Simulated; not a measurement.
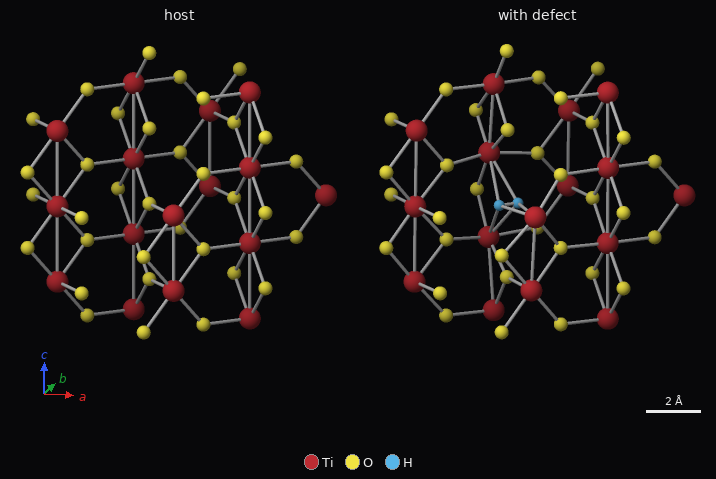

Left: perfect TiO2. Right: the same region with a pair of point defects, after relaxing the atoms in a supercell of 72 sites. Style: ball-and-stick. Shown: the atoms within 6.0 Å of one point, in a slice 5.0 Å thick across the line of sight, slightly off an axis.

These are results of DFT, PBEsol, PAW, plane waves, not measurements. Settings: plane-wave cutoff 420 eV; k-point mesh 1 × 1 × 1; mesh shifted by (0.25, 0.25, 0.25); no spin polarisation. Fermi-Dirac smearing of 0.01 eV. The axes drawn are those of the host's conventional cell.

Which defect is it?

Answer. An oxygen atom is replaced by hydrogen and an extra hydrogen atom is put between the host's atoms (an interstitial), the two sites 1.8 Å apart.

The charge state of the cell is 0.

What does the relaxation do around it?

Answer. In the host the O atom has 3 Ti at 1.94 to 1.98 Å; the H atom ends with 1 H at 0.79 Å. The H atom starts at a place that has, in the undisturbed host, about 4 O at 1.81 to 1.82 Å around it and ends with 1 H at 0.79 Å. Of the host's atoms, a titanium atom moves furthest from its site, by 0.30 Å. The H atom itself moves about 0.40 Å from where it was put, the exact value depending on how a shift of the host is counted. The H atom itself moves about 1.45 Å from where it was put, the exact value depending on how a shift of the host is counted.

Timing: the PBEsol relaxation behind this (73 atoms in its input) took 14 s on one NVIDIA GB200 GPU, with 8 threads of Arm Neoverse V2. Command: `dft run in.yaml --threads 8 --pin off --max-ram 118750MiB --runs-dir r --events-out ev --progress --plain --backend cuda --devices 0, --max-vram 170GiB`. The machine was shared, so the time is rough. The program was a development build.
